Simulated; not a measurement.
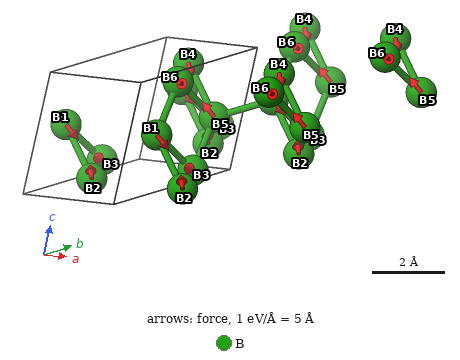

Starting geometry of crystalline B (a generated structure, set up in R-3m) with the computed forces as red arrows. A ball-and-stick model of the cell of the calculation, repeated 2 × 2 × 1 with one cell outlined, seen from a free direction.

Computed with DFT PBE, scalar-relativistic, plane waves, PAW.

The input:
```yaml
crystal:
  lattice:
    - [2.1808189781, 1.2590964241, 2.7002270048]
    - [-2.1808189781, 1.2590964241, 2.7002270048]
    - [0.0, -2.5181928481, 2.7002270048]
  atoms:
    - { symbol: B, position: [0.1361819929, 0.1361819929, 0.5427941663] }
    - { symbol: B, position: [0.5427941663, 0.1361819929, 0.1361819929] }
    - { symbol: B, position: [0.1361819929, 0.5427941663, 0.1361819929] }
    - { symbol: B, position: [0.4572058337, 0.8638180071, 0.8638180071] }
    - { symbol: B, position: [0.8638180071, 0.8638180071, 0.4572058337] }
    - { symbol: B, position: [0.8638180071, 0.4572058337, 0.8638180071] }
basis:
  ecutwfc: 420
kpoints:
  mp_grid: { grid: [12, 12, 12] }
hamiltonian:
  xc: pbe
scf:
  occupations: { method: gaussian, width: 0.1 }
output:
  forces: true
  stress: true
  eigenvalues: true
relax:
  adjacent_minimum: "off"
  f_tol: 0.01
  max_steps: 80
  cell: { stress_tol: 0.05 }
```

Launched with:
```bash
dft run input.yaml --threads 1 --pin off --max-ram 2560MiB --backend cpu --events-out ev --progress --plain --runs-dir out
```

Q: Is this structure relaxed? If not, where do the atoms go?

A: It isn't relaxed: the largest force vector, on B atoms, is 0.11 eV/Å. The atoms end up moving mostly along the starting forces (cosine between the two patterns 0.86). After 8 accepted moves (11 points after the start) the energy has fallen by 75.0 meV per cell of the calculation. The largest force component goes from 0.11 to 0.0005 eV/Å. The pressure goes from 0.57 to 0.01 GPa. The line search rejected the trial step at point 3 of the run, counted from 0. At 2 points the geometry stayed and the basis and grid were re-selected for the new cell (energy shift of 5.5 meV per cell of the calculation at most each time). The largest moves relative to the cell, 0.077 Å, are those of B1, B2, B3, B4, B5 and B6. B5 goes along [−3 −3 2]. The volume changes by +0.3 %, with a = b = c 3.692 → 3.620 Å (−2.0 %), α 72.4° → 77.8°, β 72.4° → 77.8°, γ 72.4° → 77.8°. Some distances before and after: B1–B2 1.773 → 1.739 Å, B1–B4 1.797 → 1.823 Å, B1–B5 1.766 → 1.770 Å. Among the angles between lasting bonds that change: B4–B1–B5 115.1° → 105.9°, B4–B1–B6 92.1° → 100.8°, B2–B1–B6 136.1° → 140.4°. The space group stays R-3m (No. 166).

Cost: the PBE cell relaxation behind this (6 atoms in its input) took 70 s (wall time) on one thread of Arm Neoverse V2, with a peak memory of 0.38 GiB. The host was shared, so the time is rough. The program was a development build.
